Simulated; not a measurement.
Read the following structure.

```
CELL_PARAMETERS angstrom
3.54471 0.00000 0.00000
-1.77236 3.06981 0.00000
0.00000 0.00000 6.71106
ATOMIC_POSITIONS crystal
Ti 0.00000 0.00000 0.00000
Se 0.33333 0.66667 0.23023
Se 0.66667 0.33333 0.76977
```

Characterise the structure given above.

Formula: TiSe2. Space group: P-3m1 (No. 164). Lattice: primitive hexagonal. Among the common structure types it is cadmium iodide (CdI₂, 1T) type. With Z = 1, the cell contains 1 Ti, 2 Se. The neighbours of Ti are six Se in an octahedral arrangement at 2.56 Å. Each Se has three Ti in a trigonal pyramidal arrangement at 2.56 Å. The contacts within bonding distance build TiSe2 layers parallel to (001).

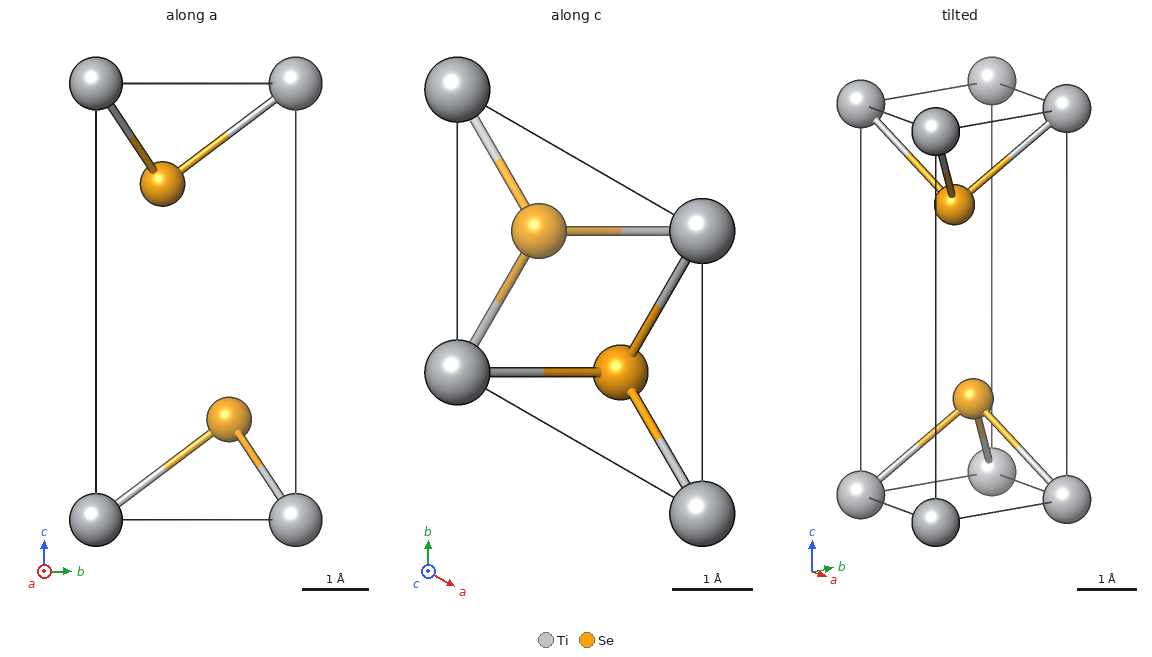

Structure drawing (ball-and-stick), viewed along the a axis, along the c axis and slightly off an axis. The conventional unit cell is drawn as a box. Colours: titanium light grey, selenium orange.

The starting point was a structure type known for this compound. Earlier steps of the study may have refined or changed the cell and positions. It was set up as input for a calculation with the program.

Timing: the PBE phonon run behind this lasted 0.17 s of wall time on 8 threads of Intel Xeon at 2.5 GHz (Skylake/Cascade Lake), with a peak memory of 0.1 GiB. The command was `dft run input.yaml --threads 8 --pin off --max-ram 15360MiB --backend cpu --events-out ev --progress --plain --runs-dir out`. The host was shared, so the time is rough. The program was a development build.
